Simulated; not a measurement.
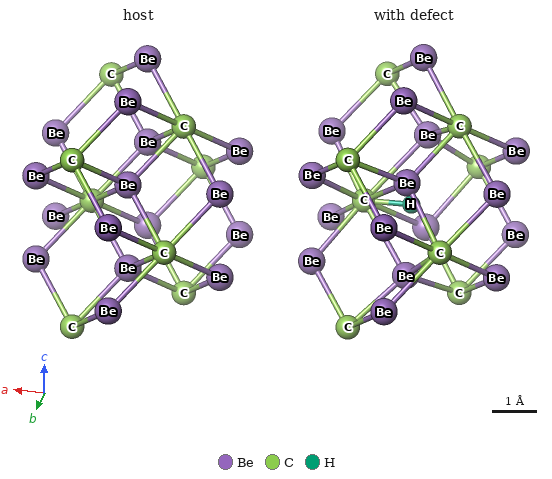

Left: perfect Be2C. Right: the same region with one point defect, after relaxing the atoms in a supercell of 96 sites. Style: ball-and-stick. Shown: the atoms within 3.3 Å of one point, from a free direction.

Level of theory: DFT, PBEsol, PAW, plane waves. Set-up: plane-wave cutoff 420 eV; k-point mesh 1 × 1 × 1; mesh shifted by (0.25, 0.25, 0.25); collinear spin. Fermi-Dirac smearing of 0.01 eV. A uniform background neutralises the charged cell. The axes drawn are those of the host's conventional cell.

What kind of defect was made?

An extra hydrogen atom is put between the host's atoms (an interstitial).

The charge state of the cell is −1.

How does the lattice respond?

The H atom starts at a place that has, in the undisturbed host, about 1 Be at 0.93 Å, 1 C at 0.94 Å around it and ends with 1 C at 1.11 Å. Of the host's atoms, a beryllium atom moves furthest from its site, by 0.21 Å. The H atom itself moves about 0.90 Å from where it was put, the exact value depending on how a shift of the host is counted. The cell ends without a net magnetic moment.

Limits of the set-up: the cell is charged, on a uniform background, and energies carry no finite-size correction.

Cost: the PBEsol relaxation behind this (97 atoms in its input) took 3.1 min (wall time) on 7 threads of Arm Neoverse V2. Launch command: `dft run in.yaml --threads 7 --pin off --max-ram 13300MiB --runs-dir r --events-out ev --progress --plain`. The machine was shared, so the time is rough. The program was a development build.
